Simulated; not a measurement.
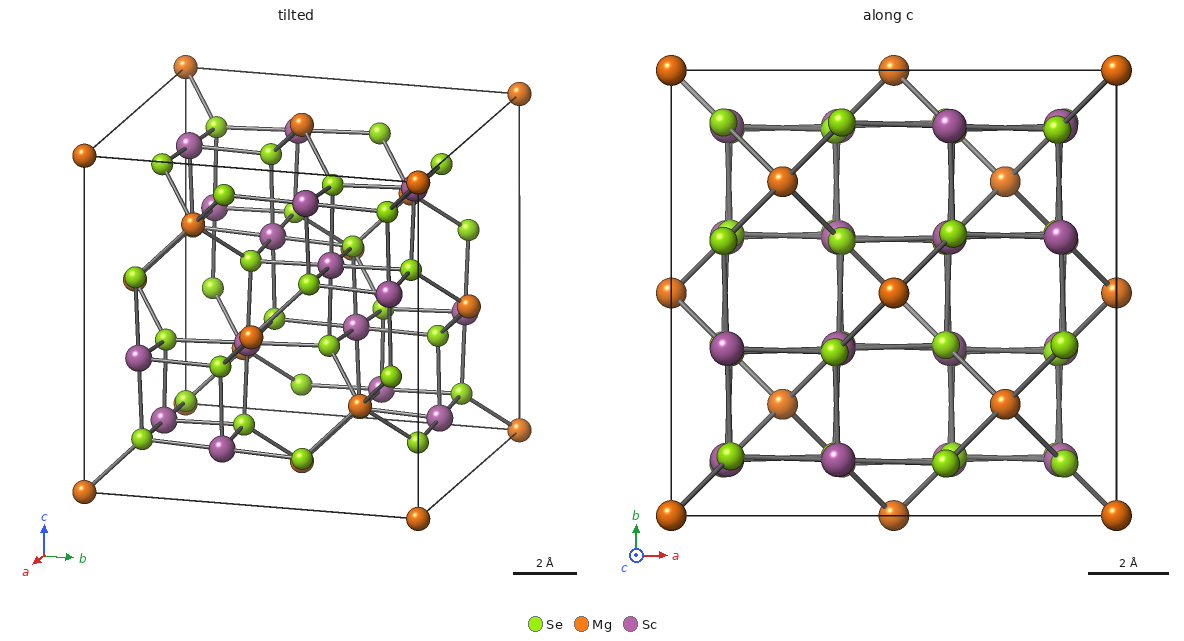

A ball-and-stick picture of a crystal structure, seen slightly off an axis and along the c axis. The conventional unit cell is outlined; an atom on or near a face, edge or corner is repeated at each equivalent position. Cell: a = 11.14 Å, b = 11.14 Å, c = 11.14 Å, α = 90.00°, β = 90.00°, γ = 90.00°.

About the cell: it is a generated cell, made by putting these elements into a known structure type (the compound may or may not exist in this form), and it is unrelaxed. It went into a calculation with the program.

> Summary of the structure:

The material is MgSc$_{2}$Se$_{4}$. The symmetry is that of Fd-3m (No. 227), on a face-centred cubic lattice. Prototype: spinel. Counting shared atoms by their share gives 8 Mg, 16 Sc, 32 Se, or 56 atoms. Each Se atom is coordinated by three Sc and one Mg (about 2.7 Å to Sc, 2.6 Å to Mg). Each Mg has four Se in a tetrahedral arrangement at about 2.6 Å. Sc is coordinated by six Se in an octahedral arrangement at about 2.7 Å. The bonds build a three-dimensional framework.

Results below were computed with DFT, PAW plane waves, PBEsol; the settings were a cutoff energy of 420 eV, k-points about 0.24 Å⁻¹ apart, Gaussian smearing of 0.012 eV, no spin polarisation.

> Does it come out as a metal, or with a gap?

A semiconductor at this level, with a gap of 1.02 eV on the k-mesh.

> How are the electrons shared out in a Bader analysis?

Mg +1.60 e; Sc +1.72 e; Se -1.26 e.

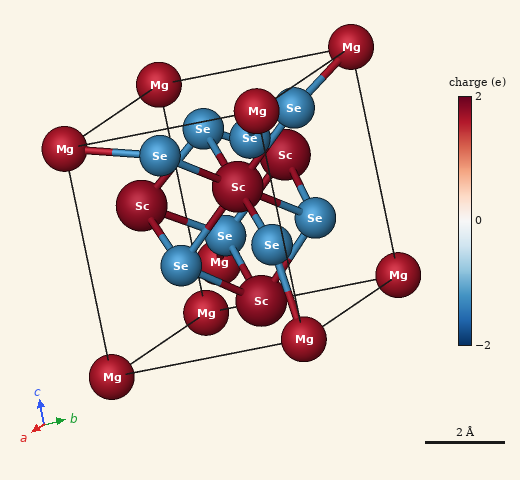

The atoms coloured by those charges. The run's cell of 14 atoms is drawn, so axes and origin can differ from the first picture.

> Is the structure in equilibrium?

No. The largest force is 0.03 eV/Å. The pressure is -0.8 GPa, so the cell would contract.

The run behind this (14 atoms in its input) needed 2.4 min (wall time) on one thread (processor not recorded). The program was a development build.
